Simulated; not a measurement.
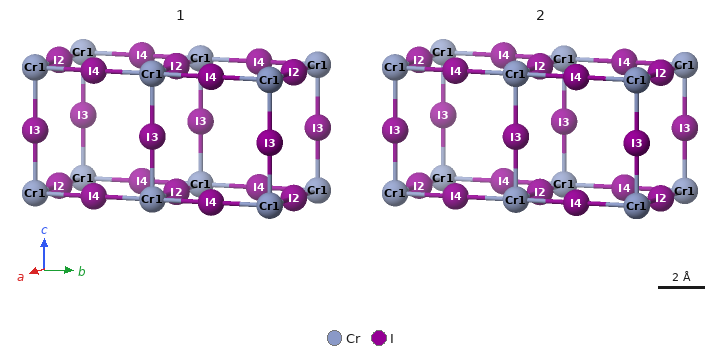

Two geometries of solid CrI3 (built on the ReO3 type): one is the relaxed structure, the other was perturbed away from it. The picture is a ball-and-stick view of the cell of the calculation, repeated 1 × 2 × 1 with one cell outlined, seen slightly off an axis.

All numbers below come from an electronic-structure code, DFT PBE, scalar-relativistic, plane waves, PAW. Settings: plane-wave cutoff 420 eV; k-point mesh 6 × 6 × 6; occupations gaussian; smearing width 0.05 eV; collinear spin.

**Which one is perturbed?**

Structure 2 is the perturbed one. The cell is strained by +3.0 % along b and none across it (volume +3.0 %), the atoms keeping their fractional coordinates. No relaxation follows. Energy change: +5.3 meV per atom. The pressure goes from 0.0 to −0.6 GPa. The principal stresses (compression positive) are −1.3 GPa along b and −0.3 GPa across it. All forces vanish by symmetry. The absolute magnetisation per cell goes from 3.97 to 4.05 μB (net moment 3.22 and 3.21 μB). It is metallic before and after. Among the bonded contacts that change: Cr–I 2.775 → 2.775 to 2.858 Å. The space group (tolerance 0.01 Å) goes from Pm-3m (No. 221) to P4/mmm (No. 123).

Of two timed runs behind this (PBE single point; inputs of 4 atoms), the shorter took 14 s of wall time and the longer 25 s, on 2 threads of Arm Neoverse V2. Launch command: `dft run input.yaml --threads 2 --pin off --max-ram 2662MiB --backend cpu --events-out ev --progress --plain --runs-dir out`. The hosts were shared, so the times are rough. The program was a development build.
